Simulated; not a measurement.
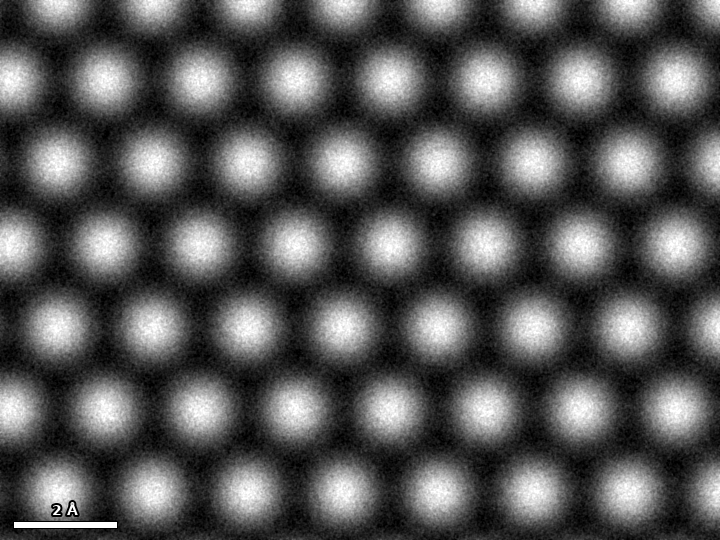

Z-contrast image of Mg (Fm-3m, No. 225) along [111]. The image is simulated as a sum over atoms of Z^1.7, blurred by a 1.20 Å probe (no channelling). The probe carries 25 % of its weight in a tail 2.5 times as wide. Shot noise was added. Atomic positions: the geometry given to an electronic-structure calculation, possibly off equilibrium; the starting structure was generated, so it need not be a known form of this composition.

Q: Interpret the image.

A: The columns repeat on a hexagonal net with a repeat of 1.85 Å (plane group p6mm). All columns are alike (Mg). The shortest distance between visible columns is 1.85 Å in projection. Along the beam the structure repeats every 7.85 Å (by the cell; the image doesn't show it).

The PBE single point behind this took 0.22 s on 4 threads (processor not recorded). The program was a development build.
